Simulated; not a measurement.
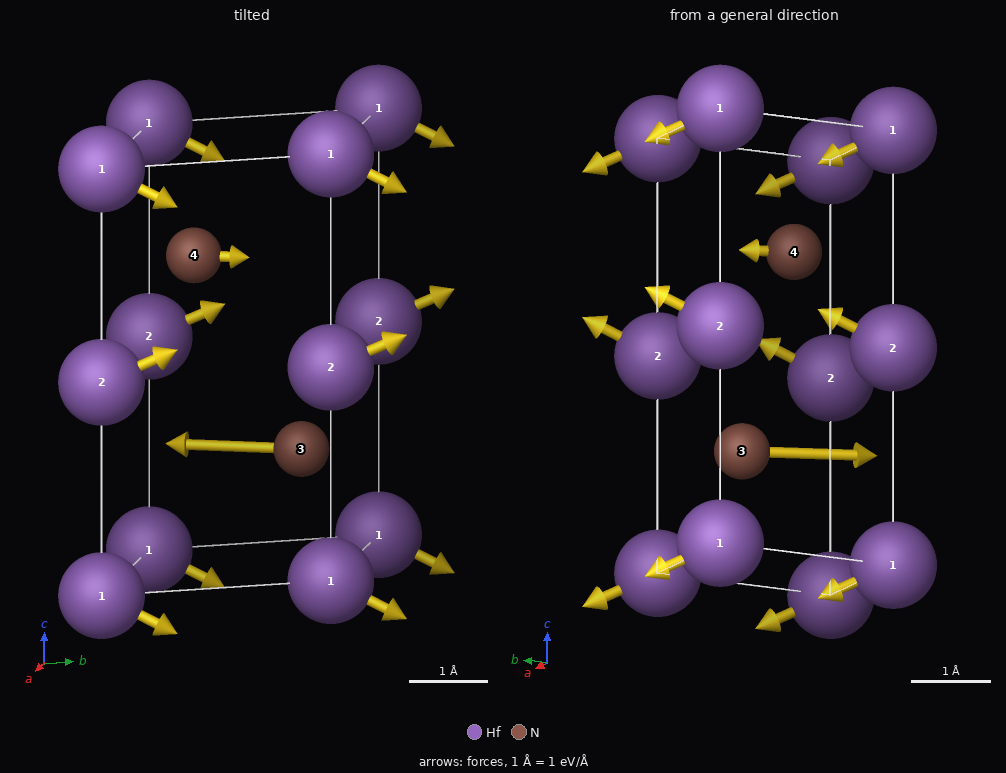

The image is a spheres-only drawing of a crystal, viewed slightly off an axis and from a general direction. The wireframe shows the simulation cell. The arrows are the computed forces on the atoms.

System: HfN. Level of theory and settings: DFT PBEsol, scalar-relativistic, plane waves, PAW, a kinetic-energy cutoff of 420 eV, k-points on a 10×10×8 grid, Gaussian smearing of 0.05 eV, no spin polarisation.

**Are the forces small enough to call this converged?**

No. The atoms still feel forces of up to about 1.5 eV/Å, far above a usual threshold of 0.01 to 0.03 eV/Å.

**Which atom carries the strongest force?**

N3, about 1.5 eV/Å.

Starting structure: a structure type filled with these elements by a generator (whether the compound takes this form wasn't checked). The cell was then strained or its atoms displaced on purpose. A calculation with the program used it as input.

The PBEsol single point behind this (4 atoms in its input) took 9.8 s of wall time on 4 threads (processor not recorded). The program was a development build.
